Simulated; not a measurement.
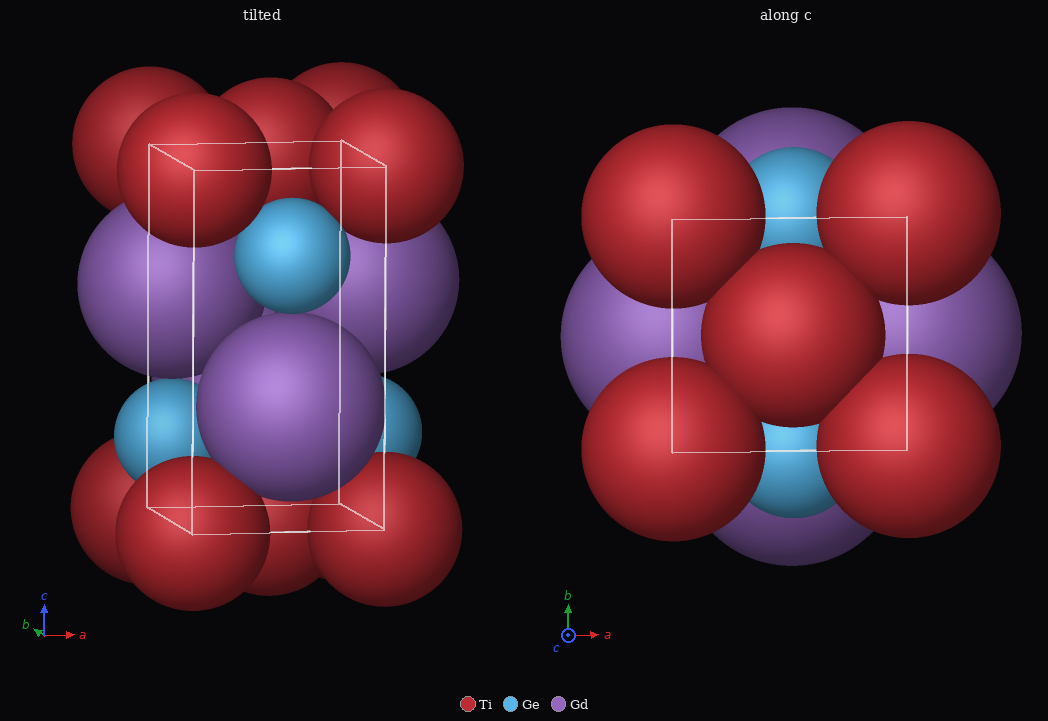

Shown here is a space-filling view of the crystal, taken slightly off an axis and along the c axis. One unit cell is framed, with atoms on its boundary repeated. Cell: a = 4.085 Å, b = 4.042 Å, c = 7.594 Å, α = 91.08°, β = 90.70°, γ = 89.18°.

Characterise what is shown.

Composition: GdTiGe. Apart from translations it has no symmetry (space group P1). It is a distorted form of a primitive tetragonal structure, space group P4/nmm (No. 129) within 0.25 Å: PbFCl type. It has 6 atoms to the cell (2 Gd, 2 Ti, 2 Ge).

The structure is a known structure type with the cell strained and the atoms shaken on purpose; no relaxation was done. It went into a calculation with the program.

Cost: the run behind this (6 atoms in its input) took 2.1 min (wall time) on 2 threads (processor not recorded). The program was a development build.
